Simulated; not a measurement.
Geometry relaxation of IrO₂ (part 1 of 2)

System: IrO₂ (P4₂/mnm, 6 atoms in the cell).
Method: DFT, r2SCAN, paw_fr, spin-orbit coupling.

The structure is a generated one, with these elements put on the sites of a known structure type; it need not be a known phase. The run did not end well.

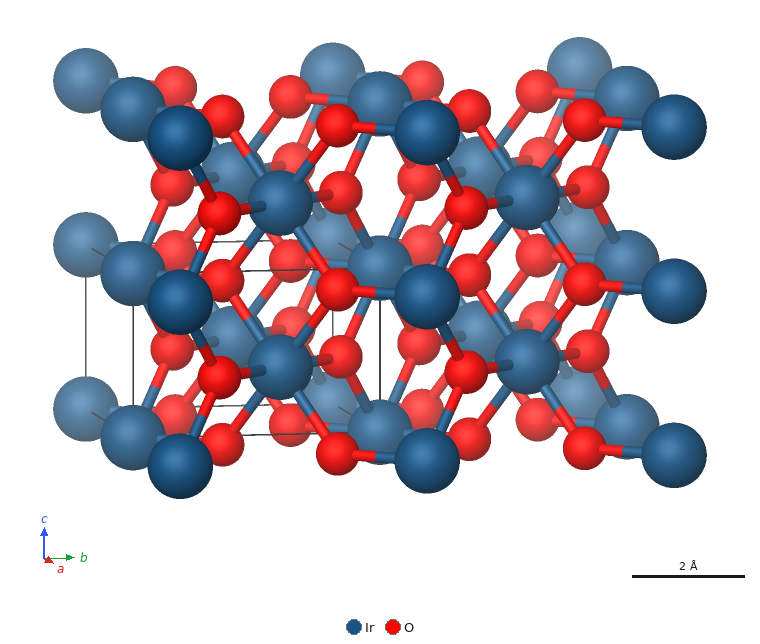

The input geometry (ball-and-stick view of the cell of the calculation, repeated 2 × 2 × 2, seen slightly off an axis). Near neighbours in the crystal (not all of them lie inside the picture): Ir has 6 O at 1.94 Å; O has 3 Ir at 1.94 Å.

**Input file**
```yaml
crystal:
  lattice:
    - [4.50697689, 0.0, 0.0]
    - [0.0, 4.50697689, 0.0]
    - [0.0, 0.0, 2.96266882]
  atoms:
    - { symbol: Ir, position: [0.0, 0.0, 0.0] }
    - { symbol: Ir, position: [0.5, 0.5, 0.5] }
    - { symbol: O, position: [0.304, 0.304, 0.0] }
    - { symbol: O, position: [0.696, 0.696, 0.0] }
    - { symbol: O, position: [0.804, 0.196, 0.5] }
    - { symbol: O, position: [0.196, 0.804, 0.5] }
  symmetry: { detect: false }
kpoints:
  mp_grid: { grid: [4, 4, 6], shift: [0, 0, 0] }
magnetization:
  noncollinear: true
  spin_orbit: true
scf:
  occupations: { method: gaussian, width: 0.0779 }
hamiltonian:
  pseudopotentials: { kind: paw_fr }
  xc: r2scan
basis:
  ecutwfc: 500
output:
  forces: true
  stress: true
  eigenvalues: true
relax:
  max_steps: 40
  cell: {}
```

Launch command:
```bash
dft run input.yaml --threads 1 --pin off --max-ram 2560MiB --backend cpu --events-out ev --progress --plain --runs-dir out
```

**Output**
```
the start keeps a symmetry that the run doesn't impose, so 6 atoms are moved at random by 1.00e-2 Å, to let the relaxation leave a saddle point. relax.escape_saddle: false keeps them in place
Engine: dft, x86_64-unknown-linux-gnu
Pseudopotentials: kind: paw_fr
Pseudopotential: Ir, paw_fr, valence charge 17, recommended cutoff 500 eV (meta_gga), Ir.paw#standard-fr
Pseudopotential: O, paw_fr, valence charge 6, recommended cutoff 500 eV (meta_gga), O.paw#standard-fr
Functional definition: r2SCAN
  parameter k0 = 0.174
  parameter k1 = 0.065
  parameter a1 = 4.9479
  exchange = r2scan_x(k0 = k0, k1 = k1, a1 = a1)
  correlation = r2scan_c
non-collinear run that drives no moment, with spin-orbit: no starting moment large enough to seed its density (crystal.atoms[].spin), no starting occupations that ask for one, no magnetisation constraint and no magnetic field, so the semilocal B_xc is pinned to zero
Crystal: 6 atoms, lattice volume = 60.180 Å³
Basis set: ecut = 500 eV, 1551 PW (Γ), exchange–correlation on 144×144×96 points (64 copies of the dense FFT grid, shifted against one another)
Bands: 70, of which v1, the nominal top of the filled ones, is band 58 counted from 1 (57 counted from 0)
Symmetry: 1 space group operations
k-points: 96
Projection manifold: j_resolved (fully-relativistic pseudo-atomic orbitals)
Non-local potential: Ir, projectors of the file, l = 0: 3, l = 1: 4, l = 2: 4, l = 3: 2
Non-local potential: O, projectors of the file, l = 0: 2, l = 1: 4, l = 2: 2
PAW form: soft (Blöchl's): semilocal exchange-correlation on the pseudo side does not see the compensation charge
PAW frozen core: Ir, regenerated for the run's functional (the file was generated under x = pbe(κ = 0.804, μ = 0.2195149727645171), c = pbe(β = 0.06672455060314922))
PAW frozen core: O, regenerated for the run's functional (the file was generated under x = pbe(κ = 0.804, μ = 0.2195149727645171), c = pbe(β = 0.06672455060314922))
PAW one-centre angular grid: Ir, 590 points (default); XC on 160 Gauss nodes
PAW one-centre angular grid: O, 302 points (default); XC on 160 Gauss nodes
Initial density: superposition of atomic densities (chi_scale 0.1, normalization cell, long waves kept (reshape's long-wave potential 0.00 eV rms))
Initial wavefunctions: pseudopotential atomic-orbital guess
Functional: x = r2scan, c = r2scan; τ floored in thin density (d = 2e-4 eV/Å³)
SCF iter   1: F=—  HF=-26116.454475 eV  |F-HF|=—  |Δ(HF+E_count)|=         —  Δρ=9.73e-2  dr2=2.10e0  dr2_τ=1.93e-1  dr2_m=5.14e-8 (ungated)  ethr=3.10e-3  |M|=2.20e-4 ∫|m|=6.04e-4 μB  |m|>n=0.0e0 m-floor=0.0e0 τ_xc=0.0e0  β_m=0.30  ⟨swp⟩=6.4  Hψ=29400  notcnv=0  defer=103
preconditioner: auto → Kerker (q_TF=auto, 2.712 Å⁻¹)  [metal: Δε(μ)=0.005 eV  Ē_g=12.392 eV  σ=0.078 eV  W_gap=0.03  n_scr=18 (ndim 8)  ℏωp=31.0 eV  f_vac=0.000  D(μ)=3.76/eV (n_scr^D=38)]
spin=Noncollinear: Kerker preconditioning applied to the charge; magnetization (m_x, m_y, m_z) channels mix plain (no charge-response kernel on spin).
SCF iter   2: F=—  HF=-26116.853856 eV  |F-HF|=—  |Δ(HF+E_count)|=   3.99e-1  Δρ=7.33e-2  dr2=1.18e0  dr2_τ=2.28e-2  dr2_m=5.13e-9 (ungated)  ethr=3.10e-3  |M|=2.59e-6 ∫|m|=6.61e-5 μB  |m|>n=0.0e0 m-floor=0.0e0 τ_xc=0.0e0  β_m=0.65  ⟨swp⟩=1.9  Hψ=8088  notcnv=0  defer=281
SCF iter   3: F=—  HF=-26116.996568 eV  |F-HF|=—  |Δ(HF+E_count)|=   1.43e-1  Δρ=1.38e-2  dr2=8.32e-2  dr2_τ=7.53e-3  dr2_m=8.80e-8 (ungated)  ethr=2.03e-3  |M|=3.99e-7 ∫|m|=1.72e-5 μB  |m|>n=0.0e0 m-floor=0.0e0 τ_xc=0.0e0  β_m=0.63  ⟨swp⟩=2.0  Hψ=11068  notcnv=0  defer=418
SCF iter   4: F=—  HF=-26116.993284 eV  |F-HF|=—  |Δ(HF+E_count)|=   3.28e-3  Δρ=5.70e-3  dr2=1.79e-2  dr2_τ=3.46e-4  dr2_m=2.53e-8 (ungated)  ethr=1.43e-4  |M|=7.13e-7 ∫|m|=8.51e-6 μB  |m|>n=0.0e0 m-floor=0.0e0 τ_xc=0.0e0  β_m=0.81  ⟨swp⟩=2.4  Hψ=10511  notcnv=0  defer=418
SCF iter   5: F=—  HF=-26116.996023 eV  |F-HF|=—  |Δ(HF+E_count)|=   2.74e-3  Δρ=2.38e-3  dr2=5.52e-3  dr2_τ=2.32e-4  dr2_m=6.83e-9 (ungated)  ethr=3.09e-5  |M|=4.37e-7 ∫|m|=4.31e-6 μB  |m|>n=0.0e0 m-floor=0.0e0 τ_xc=0.0e0  β_m=0.83  ⟨swp⟩=1.8  Hψ=10324  notcnv=0  defer=410
SCF iter   6: F=—  HF=-26116.995841 eV  |F-HF|=—  |Δ(HF+E_count)|=   1.81e-4  Δρ=1.44e-3  dr2=2.07e-3  dr2_τ=8.86e-5  dr2_m=2.51e-9 (ungated)  ethr=9.51e-6  |M|=3.86e-7 ∫|m|=3.11e-6 μB  |m|>n=0.0e0 m-floor=0.0e0 τ_xc=0.0e0  β_m=0.79  ⟨swp⟩=2.1  Hψ=9326  notcnv=0  defer=410
SCF iter   7: F=—  HF=-26116.995740 eV  |F-HF|=—  |Δ(HF+E_count)|=   1.02e-4  Δρ=5.85e-4  dr2=2.94e-4  dr2_τ=1.34e-6  dr2_m=4.62e-10 (ungated)  ethr=3.57e-6  |M|=4.30e-7 ∫|m|=1.97e-6 μB  |m|>n=0.0e0 m-floor=0.0e0 τ_xc=0.0e0  β_m=0.90  ⟨swp⟩=1.0  Hψ=6373  notcnv=0  defer=410
SCF iter   8: F=—  HF=-26116.995741 eV  |F-HF|=—  |Δ(HF+E_count)|=   6.90e-7  Δρ=2.09e-4  dr2=2.70e-5  dr2_τ=3.88e-7  dr2_m=1.56e-11 (ungated)  ethr=5.07e-7  |M|=4.38e-8 ∫|m|=1.14e-6 μB  |m|>n=0.0e0 m-floor=0.0e0 τ_xc=0.0e0  β_m=0.90  ⟨swp⟩=1.6  Hψ=7432  notcnv=0  defer=410
SCF iter   9: F=—  HF=-26116.995742 eV  |F-HF|=—  |Δ(HF+E_count)|=   1.80e-6  Δρ=1.01e-4  dr2=4.58e-6  dr2_τ=1.76e-7  dr2_m=4.69e-12 (ungated)  ethr=4.65e-8  |M|=4.93e-7 ∫|m|=8.11e-7 μB  |m|>n=0.0e0 m-floor=0.0e0 τ_xc=0.0e0  β_m=0.79  ⟨swp⟩=2.2  Hψ=9871  notcnv=0  defer=410
SCF iter  10: F=-26116.995742 eV  HF=-26116.995742 eV  |F-HF|=2.99e-8  |Δ(HF+E_count)|=   4.39e-7  Δρ=1.17e-5  dr2=5.30e-8  dr2_τ=1.51e-9  dr2_m=8.23e-13 (ungated)  ethr=1.72e-10  |M|=7.31e-11 ∫|m|=9.08e-9 μB  |m|>n=0.0e0 m-floor=0.0e0 τ_xc=0.0e0  ⟨swp⟩=11.1  Hψ=33309  notcnv=0
SCF 1 converged in 10 iterations: F = -26116.995742 eV  dr2 = 5.30e-8
  greatest PAW one-centre occupation: 1.000 electrons in one spin orbital (limit 2), on the Ir atom at site 0 (counted from 0), in its partial waves of l = 0
relax step   1: F+E_penalty+E_count = -26116.99574202 eV  Δ(F+E_penalty+E_count) = +0.000e0 eV  max|allowed force component| = 6.711e-1 eV/Å  Δτ_max = 0.0000 Å  P = +26.145 GPa  Ω = 60.180 Å³  (10 SCF iters, dr2 threshold 1.00e-7 eV, accepted)
Crystal: 6 atoms, lattice volume = 63.507 Å³
Basis set: ecut = 500 eV, 1607 PW (Γ), exchange–correlation on 144×144×96 points (64 copies of the dense FFT grid, shifted against one another)
Projection manifold: j_resolved (fully-relativistic pseudo-atomic orbitals)
Initial density: handed on by an earlier stage of this run
Initial wavefunctions: those handed on with the density
iter 1 solved again at ethr=1.06e-4 eV; its pass at ethr=3.10e-3 eV (dr2=6.16e-2 eV) is discarded
SCF iter   1: F=—  HF=-26117.234216 eV  |F-HF|=—  |Δ(HF+E_count)|=         —  Δρ=1.34e-2  dr2=6.64e-2  dr2_τ=1.39e-1  dr2_m=6.14e-12 (ungated)  ethr=1.06e-4  |M|=5.73e-7 ∫|m|=7.90e-6 μB  |m|>n=0.0e0 m-floor=0.0e0 τ_xc=0.0e0  β_m=0.30  ⟨swp⟩=2.3  Hψ=29278  notcnv=0
preconditioner: auto → Kerker (q_TF=auto, 2.687 Å⁻¹)  [metal: Δε(μ)=0.002 eV  Ē_g=11.912 eV  σ=0.078 eV  W_gap=0.01  n_scr=18 (ndim 8)  ℏωp=30.2 eV  f_vac=0.044  D(μ)=4.27/eV (n_scr^D=46)]
spin=Noncollinear: Kerker preconditioning applied to the charge; magnetization (m_x, m_y, m_z) channels mix plain (no charge-response kernel on spin).
SCF iter   2: F=—  HF=-26117.515697 eV  |F-HF|=—  |Δ(HF+E_count)|=   2.81e-1  Δρ=1.04e-2  dr2=4.16e-2  dr2_τ=6.02e-4  dr2_m=1.27e-12 (ungated)  ethr=1.06e-4  |M|=2.50e-7 ∫|m|=8.89e-7 μB  |m|>n=0.0e0 m-floor=0.0e0 τ_xc=0.0e0  β_m=0.65  ⟨swp⟩=2.1  Hψ=12682  notcnv=0
SCF iter   3: F=—  HF=-26117.515453 eV  |F-HF|=—  |Δ(HF+E_count)|=   2.44e-4  Δρ=7.30e-3  dr2=2.86e-2  dr2_τ=1.41e-3  dr2_m=3.69e-12 (ungated)  ethr=7.18e-5  |M|=4.49e-7 ∫|m|=8.71e-7 μB  |m|>n=0.0e0 m-floor=0.0e0 τ_xc=0.0e0  β_m=0.53  ⟨swp⟩=2.0  Hψ=11890  notcnv=0
SCF iter   4: F=—  HF=-26117.511102 eV  |F-HF|=—  |Δ(HF+E_count)|=   4.35e-3  Δρ=3.52e-3  dr2=6.66e-3  dr2_τ=1.24e-4  dr2_m=2.23e-12 (ungated)  ethr=4.92e-5  |M|=6.29e-7 ∫|m|=1.70e-6 μB  |m|>n=0.0e0 m-floor=0.0e0 τ_xc=0.0e0  β_m=0.76  ⟨swp⟩=1.0  Hψ=6753  notcnv=0
SCF iter   5: F=—  HF=-26117.510278 eV  |F-HF|=—  |Δ(HF+E_count)|=   8.25e-4  Δρ=1.26e-3  dr2=1.40e-3  dr2_τ=5.50e-5  dr2_m=1.14e-12 (ungated)  ethr=1.15e-5  |M|=8.51e-7 ∫|m|=2.74e-6 μB  |m|>n=0.0e0 m-floor=0.0e0 τ_xc=0.0e0  β_m=0.77  ⟨swp⟩=2.5  Hψ=10635  notcnv=0
SCF iter   6: F=—  HF=-26117.510245 eV  |F-HF|=—  |Δ(HF+E_count)|=   3.30e-5  Δρ=8.23e-4  dr2=4.87e-4  dr2_τ=1.75e-5  dr2_m=4.82e-13 (ungated)  ethr=2.42e-6  |M|=5.05e-7 ∫|m|=1.32e-6 μB  |m|>n=0.0e0 m-floor=0.0e0 τ_xc=0.0e0  β_m=0.80  ⟨swp⟩=1.1  Hψ=7024  notcnv=0
SCF iter   7: F=—  HF=-26117.510227 eV  |F-HF|=—  |Δ(HF+E_count)|=   1.74e-5  Δρ=2.67e-4  dr2=4.69e-5  dr2_τ=1.16e-6  dr2_m=3.43e-13 (ungated)  ethr=8.40e-7  |M|=5.22e-7 ∫|m|=8.57e-7 μB  |m|>n=0.0e0 m-floor=0.0e0 τ_xc=0.0e0  β_m=0.80  ⟨swp⟩=1.4  Hψ=7580  notcnv=0
SCF iter   8: F=—  HF=-26117.510225 eV  |F-HF|=—  |Δ(HF+E_count)|=   2.03e-6  Δρ=1.22e-4  dr2=8.81e-6  dr2_τ=3.04e-7  dr2_m=1.90e-13 (ungated)  ethr=8.09e-8  |M|=2.55e-7 ∫|m|=5.49e-7 μB  |m|>n=0.0e0 m-floor=0.0e0 τ_xc=0.0e0  β_m=0.80  ⟨swp⟩=2.1  Hψ=9524  notcnv=0
SCF iter   9: F=-26117.510226 eV  HF=-26117.510226 eV  |F-HF|=7.34e-8  |Δ(HF+E_count)|=   2.26e-7  Δρ=2.74e-5  dr2=4.89e-7  dr2_τ=6.53e-9  dr2_m=4.68e-14 (ungated)  ethr=1.03e-9  |M|=6.08e-11 ∫|m|=1.19e-8 μB  |m|>n=0.0e0 m-floor=0.0e0 τ_xc=0.0e0  ⟨swp⟩=5.5  Hψ=26970  notcnv=0
SCF 2 converged in 9 iterations: F = -26117.510226 eV  dr2 = 4.89e-7
```

Time and hardware: the run behind this (6 atoms in its input) was stopped at its time limit after 7.8 min of wall time on one thread (processor not recorded). The program was a development build.
